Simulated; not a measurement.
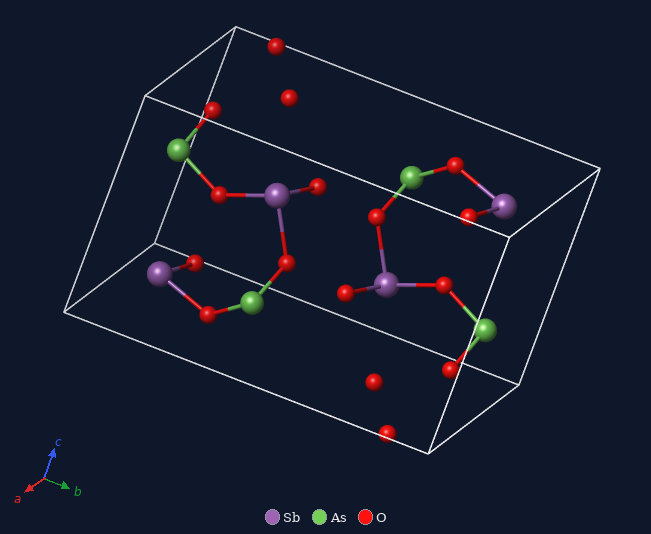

Ball-and-stick drawing of the structure, looking from a general direction. The parallelepiped is the conventional unit cell.

The composition is SbAsO3.

Q: What is O bonded to?

A: Each O has one Sb and one As in a bent arrangement.

Q: What extended units do the bonds make?

A: The contacts within bonding distance build SbAsO3 layers parallel to (010).

The starting point was a structure as deposited in the Crystallography Open Database. Earlier steps of the study may have refined or changed the cell and positions. It went into a calculation with the program.

The run behind this (20 atoms in its input) took 3.6 min of wall time on one thread of Arm Neoverse V1. The host was shared, so the time is rough. The program was a development build.
